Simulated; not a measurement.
# Al (P6/mmm): reference runs

Aim: a first look at Al with PBE, on the cell as given and on a disturbed one.

Program: an electronic-structure code. These are calculated values, not measurements. Logs are shortened: lines on timing, memory, paths and dates and some standing lists are left out, and cuts for length are marked.

## 1. The structure

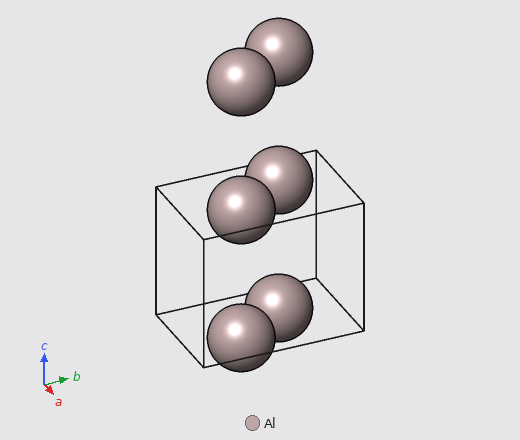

The structure, seen slightly off an axis (aluminium light grey).

The cell was built by a generator and needn't be a form met in nature.

## 2. Single point, PBE

The input, input.yaml:

```yaml
crystal:
  lattice:
    - [4.4916, 0.0, 0.0]
    - [-2.2458, 3.88984, 0.0]
    - [0.0, 0.0, 2.7226]
  atoms:
    - { symbol: Al, position: [0.33333, 0.66667, 0.0] }
    - { symbol: Al, position: [0.66667, 0.33333, 0.0] }
hamiltonian:
  xc: pbe
  pseudopotentials: { kind: paw }
kpoints:
  mp_grid: { grid: [7, 7, 10] }
scf:
  occupations: { method: fermi_dirac, width: 0.05 }
output:
  forces: true
  stress: true
  eigenvalues: true
```

Potentials or basis: built-in PAW.

The run is started by

```
$ dft run input.yaml --threads 2 --pin off --max-ram 5632MiB --backend cpu --events-out ev --progress --plain --runs-dir out
```

The program printed:

```text
Warning: the atoms were moved onto the symmetric positions of the space group found under crystal.symmetry.tolerance 1.0e-5 (fractional; no operation is sought that the atoms, as they stand in a round, miss by more than twice it, and no atom is moved by as much as it), and the run uses the moved positions. Before a round's move an operation carried an atom to 4.49e-5 Å from where it should land, the largest such distance. Atom 0 (counting from 0) moved farthest, by 2.59e-5 Å; the longest move in fractions of the cell, of whichever atom, is 0.47 of the tolerance, in 1 round. To run the atoms as typed, lower crystal.symmetry.tolerance until the operations that they miss are no longer found, or set crystal.symmetry.detect: false (a key that needs symmetry detection or time reversal refuses this as the deck is read). The positions used, in the order of the run's atom list: position: [0.3333333333333333, 0.6666666666666666, 0.0]; position: [0.6666666666666666, 0.3333333333333333, 0.0]; The lattice was moved too: crystal.lattice keeps the space group found at crystal.symmetry.tolerance 1.0e-5 only nearly: the operation that it misses by the most changes a squared length by the fraction 1.32e-7. The run uses the lattice that is a stretch of the typed one, with no rotation, onto the one that keeps every operation to a double's rounding (on a very oblique basis the stretch itself rounds by more); the deck's lattice vector that moved farthest moved by 1.71e-7 Å. To run the lattice as typed, set crystal.symmetry.tolerance under 1.31e-7, the least fraction by which an operation that the lattice misses changes a squared length (the same key also sets how far an atom may lie from its image, so lowering it can lose operations that the atoms keep only within it), or set crystal.symmetry.detect: false, as for the atoms. crystal.lattice made exact, in Å and degrees: [[4.491600171104577, 0.0, 0.0], [-2.2458000855522884, 3.889839851819095, 0.0], [0.0, 0.0, 2.7226]]. Pasted over the deck's crystal.lattice, beside positions in fractional coordinates, it runs the same cell (given as lengths and angles, that cell in the form's own orientation, a rigid turn of the misfit's size from the one run here, for which a checkpoint.post_process_only pass over this run's state can be refused: where this run relaxes nothing, give such a pass this deck's own crystal.lattice, as typed; behind a relaxation, as crystal.lattice, the state's own cell, identity.cell in its checkpoint.json), and a matrix so pasted ends this notice, except on a very skew basis of the lattice, where the rounding of the pasted numbers themselves can read as a misfit: the cell is then moved again, and that move is told again. The lattice as run is in this notice's lattice.as_run_ang field (Run.prep()["deck_notices"] in Python, the deck_notice line of an events file, deck_notices of dft run --dry-run=json, or deck_notices in record.json in the deck's checkpoint.write directory).
Warning: RAYON_NUM_THREADS=2 ignored (pool sized by the plan → 2); use --threads N
Engine: dft, x86_64-unknown-linux-gnu
Pseudopotentials: kind: paw
Pseudopotential: Al, paw, valence charge 3, recommended cutoff 420 eV (normal), Al.paw
Functional definition: PBE
  parameter kappa = 0.804
  parameter beta = 0.06672455060314922
  exchange = pbe_x(kappa = kappa, mu = beta*pi^2/3)
  correlation = pbe_c(beta = beta)
Crystal: 2 atoms, lattice volume = 47.568 Å³
Basis set: ecut = 420 eV, 939 PW (Γ), exchange–correlation on 64×64×40 points (8 copies of the dense FFT grid, shifted against one another)
Bands: 7, of which v1, the nominal top of the filled ones, is band 3 counted from 1 (2 counted from 0)
Symmetry: 24 space group operations
Space group: P6/mmm (ITA 191), of the structure as read, at distance tolerance 3.6e-5 Å
k-points: 48 of 490
Non-local potential: Al, projectors of the file, l = 0: 2, l = 1: 2, l = 2: 1
PAW form: soft (Blöchl's): semilocal exchange-correlation on the pseudo side does not see the compensation charge
PAW one-centre angular grid: Al, 110 points (default); XC on 64 Gauss nodes
Initial density: superposition of atomic densities (neutral atoms: chi_scale 0, normalization atom), corrected by the library's trained network
Initial wavefunctions: pseudopotential atomic-orbital guess
Functional: x = pbe(κ = 0.804, μ = 0.2195149727645171), c = pbe(β = 0.06672455060314922)
SCF iter   1: F=—  HF=-1074.020344 eV  |F-HF|=—  |Δ(HF+E_count)|=         —  Δρ=2.55e-3  dr2=4.48e-3  ethr=1.77e-3  ⟨swp⟩=5.5  Hψ=3056  notcnv=0
preconditioner: auto → none  [metal: Δε(μ)=0.095 eV  Ē_g=7.471 eV  σ=0.050 eV  W_gap=0.41  n_scr=6 (ndim 8)  ℏωp=13.2 eV  f_vac=0.000  D(μ)=0.56/eV (n_scr^D=0)  sad-step TF]
SCF iter   2: F=—  HF=-1074.019783 eV  |F-HF|=—  |Δ(HF+E_count)|=   5.60e-4  Δρ=1.54e-3  dr2=1.71e-3  ethr=7.47e-5  ⟨swp⟩=1.0  Hψ=723  notcnv=0
SCF iter   3: F=—  HF=-1074.019442 eV  |F-HF|=—  |Δ(HF+E_count)|=   3.41e-4  Δρ=7.51e-5  dr2=2.64e-6  ethr=2.85e-5  ⟨swp⟩=2.0  Hψ=464  notcnv=0
SCF iter   4: F=—  HF=-1074.019483 eV  |F-HF|=—  |Δ(HF+E_count)|=   4.09e-5  Δρ=1.35e-5  dr2=9.94e-8  ethr=4.40e-8  ⟨swp⟩=2.4  Hψ=471  notcnv=0
iter 5 did not close the SCF: its close was put off for the readings that it lacked (scf_convergence_deferred on its scf_iter line)
SCF iter   5: F=-1074.019483 eV  HF=-1074.019483 eV  |F-HF|=1.31e-9  |Δ(HF+E_count)|=   1.50e-7  Δρ=1.25e-6  dr2=1.15e-9  ethr=1.66e-9  ⟨swp⟩=2.2  Hψ=463  notcnv=0
SCF iter   6: F=-1074.019483 eV  HF=-1074.019483 eV  |F-HF|=9.78e-12  |Δ(HF+E_count)|=   1.77e-9  Δρ=1.31e-7  dr2=9.32e-12  ethr=1.91e-11  ⟨swp⟩=1.5  Hψ=1063  notcnv=0
SCF 1 converged in 6 iterations: F = -1074.019483 eV  dr2 = 9.32e-12
SCF converged after 6 iterations
Free energy (F): -1074.019483 eV
Harris-Foulkes:  -1074.019483 eV  (|F-HF|=9.78e-12)
Internal energy: -1074.014539 eV  (E = F + TS)
E sigma→0 (E₀):  -1074.017011 eV
Entropy (-TS):   -0.004944 eV (-2.472 meV/atom)
Fermi energy:    4.159031 eV
--- Per-component energies (eV) ---
  E_band       = 2.972918
  E_kinetic    = 41.745142
  E_local      = -10.240725  (includes V_loc(G=0)·N_el)
  E_nonlocal   = 22.139501
  E_hartree    = 5.815457
  E_xc         = -77.118959
  E_vxc        = -54.711596  (∫ρ·V_xc dr)
  E_paw        = -934.951265  (= ΣΔE_a)
  E_vpaw       = -7.590316  (= ΣTr[D̂ρ^β])
  E_aug_tail   = -0.000004  (compensation charges beyond the density's cutoff)
  E_ewald      = -121.403686
  E_smearing   = -0.004944  (= −TS)
  E_closure    = 0.000000  (closes the sum)
  Σ components = -1074.019483   (vs F -1074.019483, Δ=0.00e0)
--- Forces (eV/Å), atoms counted from 1 ---
  atom   1  Al     0.00000000     0.00000000    -0.00000000
  atom   2  Al     0.00000000    -0.00000000     0.00000000
  max |Σ_I F_I| component: 4.63e-17 eV/Å
--- Stress (GPa, compression-positive) ---
        2.009598      -0.000000       0.000000
       -0.000000       2.009598       0.000000
        0.000000       0.000000       0.935479
  P = ⅓ Tr σ = 1.6516 GPa (16.516 kbar)
--- Band table (eV; the first three rows and the last of 48) ---
  k-point 0: bands = ["-4.7775", "3.2949", "3.2949", "3.7595", "6.3846", "6.3846", "9.6819"]
  k-point 1: bands = ["-4.5798", "3.4699", "3.4699", "3.9463", "6.5682", "6.5682", "9.4053"]
  k-point 2: bands = ["-3.9891", "3.9905", "3.9905", "4.4944", "7.1146", "7.1146", "7.2255"]
  k-point 47: bands = ["1.6366", "2.2408", "2.6314", "3.1515", "4.5408", "6.9638", "11.4739"]
```

Wall time 1.3 s (2 threads of Intel Xeon at 2.50GHz (Skylake/Cascade Lake), shared host); peak memory 0.31 GiB.

Results:

* Free energy: -1074.0195 eV
* Pressure: 1.7 GPa
* Band gap on the k mesh: none (metal or under the smearing width)

Levels at points of the mesh, in eV from the Fermi level:
```tsv
k point	band 1	band 2	band 3	band 4	band 5	band 6	band 7
(0.00, 0.00, 0.00)	-8.94	-0.86	-0.86	-0.40	2.23	2.23	5.52
(0.00, 0.00, -0.50)	-4.48	-3.64	2.46	2.46	2.82	5.40	5.40
```

## 3. Single point, PBE (atoms moved at random, drawn with an rms of 0.05 Å)

Edit input.yaml of step 2 so:

```diff
@@ -6,4 +6,4 @@
   atoms:
-    - { symbol: Al, position: [0.33333, 0.66667, 0.0] }
-    - { symbol: Al, position: [0.66667, 0.33333, 0.0] }
+    - { symbol: Al, position: [0.316559, 0.657681, 0.011944] }
+    - { symbol: Al, position: [0.660345, 0.32091, -0.024846] }
 hamiltonian:
```

Potentials or basis: built-in PAW.

The run is started by

```
$ dft run input.yaml --threads 2 --pin off --max-ram 5632MiB --backend cpu --events-out ev --progress --plain --runs-dir out
```

The program printed:

```text
Warning: RAYON_NUM_THREADS=2 ignored (pool sized by the plan → 2); use --threads N
[... 8 set-up lines as earlier in the session ...]
Crystal: 2 atoms, lattice volume = 47.568 Å³
Basis set: ecut = 420 eV, 939 PW (Γ), exchange–correlation on 64×64×40 points (8 copies of the dense FFT grid, shifted against one another)
Bands: 7, of which v1, the nominal top of the filled ones, is band 3 counted from 1 (2 counted from 0)
Symmetry: 2 space group operations
Space group: P-1 (ITA 2), of the structure as read, at distance tolerance 3.6e-5 Å
k-points: 246 of 490
[... 6 set-up lines as earlier in the session ...]
SCF iter   1: F=—  HF=-1074.017050 eV  |F-HF|=—  |Δ(HF+E_count)|=         —  Δρ=2.49e-3  dr2=4.23e-3  ethr=1.77e-3  ⟨swp⟩=5.5  Hψ=15708  notcnv=0
preconditioner: auto → none  [metal: Δε(μ)=0.037 eV  Ē_g=7.468 eV  σ=0.050 eV  W_gap=0.18  n_scr=6 (ndim 8)  ℏωp=13.2 eV  f_vac=0.000  D(μ)=0.60/eV (n_scr^D=0)  sad-step TF]
SCF iter   2: F=—  HF=-1074.016536 eV  |F-HF|=—  |Δ(HF+E_count)|=   5.13e-4  Δρ=1.50e-3  dr2=1.60e-3  ethr=7.05e-5  ⟨swp⟩=1.0  Hψ=3703  notcnv=0
SCF iter   3: F=—  HF=-1074.016233 eV  |F-HF|=—  |Δ(HF+E_count)|=   3.04e-4  Δρ=8.50e-5  dr2=5.42e-6  ethr=2.67e-5  ⟨swp⟩=2.0  Hψ=2400  notcnv=0
SCF iter   4: F=—  HF=-1074.016225 eV  |F-HF|=—  |Δ(HF+E_count)|=   8.14e-6  Δρ=3.21e-5  dr2=1.04e-6  ethr=9.03e-8  ⟨swp⟩=2.3  Hψ=2397  notcnv=0
iter 5 did not close the SCF: its close was put off for the readings that it lacked (scf_convergence_deferred on its scf_iter line)
SCF iter   5: F=-1074.016224 eV  HF=-1074.016224 eV  |F-HF|=3.03e-8  |Δ(HF+E_count)|=   9.20e-8  Δρ=7.13e-6  dr2=3.32e-8  ethr=1.73e-8  ⟨swp⟩=2.2  Hψ=2271  notcnv=0
SCF iter   6: F=-1074.016224 eV  HF=-1074.016224 eV  |F-HF|=1.05e-9  |Δ(HF+E_count)|=   3.86e-8  Δρ=8.49e-7  dr2=4.41e-10  ethr=5.54e-10  ⟨swp⟩=2.3  Hψ=5935  notcnv=0
SCF 1 converged in 6 iterations: F = -1074.016224 eV  dr2 = 4.41e-10
SCF converged after 6 iterations
Free energy (F): -1074.016224 eV
Harris-Foulkes:  -1074.016224 eV  (|F-HF|=1.05e-9)
Internal energy: -1074.011022 eV  (E = F + TS)
E sigma→0 (E₀):  -1074.013623 eV
Entropy (-TS):   -0.005202 eV (-2.601 meV/atom)
Fermi energy:    4.168787 eV
--- Per-component energies (eV) ---
  E_band       = 2.972672
  E_kinetic    = 41.741655
  E_local      = -10.251591  (includes V_loc(G=0)·N_el)
  E_nonlocal   = 22.138772
  E_hartree    = 5.821740
  E_xc         = -77.117838
  E_vxc        = -54.710153  (∫ρ·V_xc dr)
  E_paw        = -934.950112  (= ΣΔE_a)
  E_vpaw       = -7.589476  (= ΣTr[D̂ρ^β])
  E_aug_tail   = -0.000004  (compensation charges beyond the density's cutoff)
  E_ewald      = -121.393644
  E_smearing   = -0.005202  (= −TS)
  E_closure    = 0.000000  (closes the sum)
  Σ components = -1074.016224   (vs F -1074.016224, Δ=0.00e0)
--- Forces (eV/Å), atoms counted from 1 ---
  atom   1  Al     0.34768825    -0.06652609     0.13776331
  atom   2  Al    -0.34768825     0.06652609    -0.13776331
  max |Σ_I F_I| component: 0.00e0 eV/Å
--- Stress (GPa, compression-positive) ---
        1.670161       1.386872       0.098193
        1.386871       2.275352      -0.017541
        0.098193      -0.017541       0.998747
  P = ⅓ Tr σ = 1.6481 GPa (16.481 kbar)
--- Band table (eV; the first three rows and the last of 246) ---
  k-point 0: bands = ["-4.7796", "3.1760", "3.4237", "3.7576", "6.2552", "6.5150", "9.6783"]
  k-point 1: bands = ["-4.5819", "3.3507", "3.5993", "3.9442", "6.4384", "6.6992", "9.4071"]
  k-point 2: bands = ["-3.9910", "3.8703", "4.1217", "4.4909", "6.9837", "7.2306", "7.2473"]
  k-point 245: bands = ["-3.3959", "-0.8022", "1.8516", "5.8740", "7.9969", "10.9849", "11.2253"]
```

It took 5 s on 2 threads of Intel Xeon at 2.50GHz (Skylake/Cascade Lake), shared host; peak memory 0.4 GiB.

Results:

```yaml
Free_energy: -1074.0162 eV
Pressure: 1.6 GPa
Largest_force: 0.380 eV/Å
Band_gap_on_the_k_mesh: none (metal or under the smearing width)
```

Forces on the atoms (eV/Å):
```
Al   0.348 -0.067  0.138
Al  -0.348  0.067 -0.138
```
